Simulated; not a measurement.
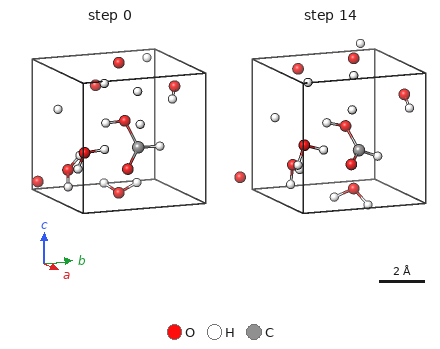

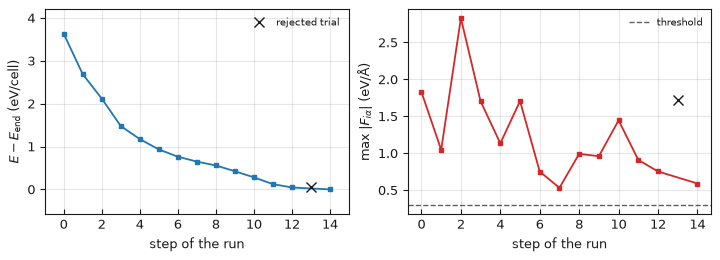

First and last geometry of a relaxation of an amorphous cell of composition H14CO8, with the history of the run. Style: ball-and-stick. Shown: the cell of the calculation, slightly off an axis.

The cell holds 6 H2O + 1 HCOOH. The run prepares the start of a later molecular dynamics calculation, from a guessed geometry.

These are results of DFT PBE, scalar-relativistic, plane waves, PAW, not measurements. Settings: plane-wave cutoff 420 eV; k-point mesh 1 × 1 × 1; occupations fermi dirac; smearing width 0.02 eV; no spin polarisation; atoms relaxed in a fixed cell; force threshold 0.3 eV/Å; at most 15 steps.

Q: Read the history and describe the run.

A: The relaxation stopped without meeting its thresholds, so the last structure isn't shown to be converged. It used up its limit of 15 steps. The atom that moves furthest is an H atom (1.16 Å roughly along [0 1 −2]). By element the largest moves are H 1.16 Å, O 1.11 Å, C 0.19 Å. The lattice vectors keep their values. Some distances before and after: H–O 0.969 → 1.000 Å, C–O 1.350 → 1.330 Å, C–O 1.212 → 1.225 Å, H–O 0.980 → 0.987 Å. Bond angles that change, for instance: C–O–H 106.0° → 111.0°, H–O–H 104.0° → 100.5°, H–O–H 104.0° → 106.9°. Over 13 accepted moves (14 points after the start) the energy falls by 3.633 eV per cell of the calculation. Largest force component: 1.8 eV/Å at the start, 0.59 eV/Å at the end. The line search rejected the trial step at point 13 of the run, counted from 0. The run took 31 s on 1 thread of Arm Neoverse V1, on a shared host, peak memory 0.33 GiB.

| step | E − E(0), meV/atom | largest force component, eV/Å | note |
| --- | --- | --- | --- |
| 0 | 0.00 | 1.8302 |  |
| 1 | -41.02 | 1.0465 |  |
| 2 | -65.80 | 2.8303 |  |
| 3 | -93.66 | 1.7037 |  |
| 4 | -106.90 | 1.1343 |  |
| 5 | -117.38 | 1.7067 |  |
| 6 | -124.77 | 0.7522 |  |
| 7 | -129.75 | 0.5325 |  |
| 8 | -133.69 | 0.9926 |  |
| 9 | -139.52 | 0.9599 |  |
| 10 | -145.73 | 1.4461 |  |
| 11 | -152.59 | 0.9100 |  |
| 12 | -156.01 | 0.7538 |  |
| 13 | -155.43 | 1.7259 | rejected |
| 14 | -157.96 | 0.5908 |  |

Limits of the set-up: the program's low-accuracy preset was used; the periodic images lie only 6.0 Å apart, so the values are limited by the cell's size.
